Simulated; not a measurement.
The input:

```
crystal:
  lattice:
    - [-1.5414949641, 1.5414949641, 1.5414949641]
    - [1.5414949641, -1.5414949641, 1.5414949641]
    - [1.5414949641, 1.5414949641, -1.5414949641]
  atoms:
    - { symbol: Si, position: [0.0, 0.0, 0.0] }
kpoints:
  mp_grid: { grid: [18, 18, 18] }
  band_path:
    path:
      - [0.0, 0.0, 0.0]
      - [0.5, -0.5, 0.5]
      - [0.0, 0.0, 0.5]
      - [0.0, 0.0, 0.0]
      - [0.25, 0.25, 0.25]
      - [0.5, -0.5, 0.5]
      - [0.25, 0.25, 0.25]
      - [0.0, 0.0, 0.5]
    npoints: 14
scf:
  occupations: { method: fermi_dirac, width: 0.05 }
hamiltonian:
  xc: pbe
  pseudopotentials: { kind: paw }
output:
  forces: true
  stress: true
  eigenvalues: true
  efg: { contact_densities: true }
  populations: true
  bader: true
  dos: { projected: true, de: 0.2, e_range: [-14, 8] }
  write_density: true
  write_potential: true
  elf: true
  volumetric_format: npy
```

Launched with:
```bash
dft run input.yaml --threads 1 --pin off --max-ram 2048MiB --backend cpu --events-out ev --progress --plain --runs-dir out
```

What does the calculation give for the electronic structure? The path is Γ–H–N–Γ–P–H–P–N.

A metal: 3 bands cross the Fermi level along this path. Bands cross the Fermi level on every line of the path. At H the nearest levels lie 0.47 eV below and 1.14 eV above the Fermi level.

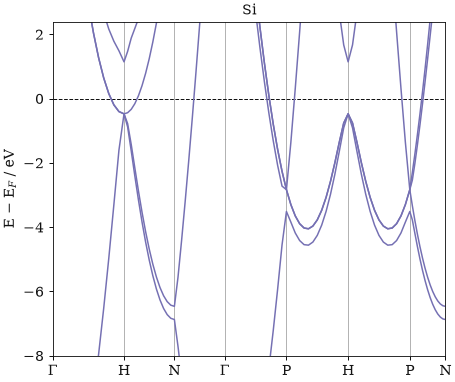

Band structure. Energies are counted from the Fermi level. The path runs straight from each named point to the next.

Cost: the run behind this needed 9.5 s (wall time) on one thread of Arm Neoverse V1. The host was shared, so the time is rough. The program was a development build.
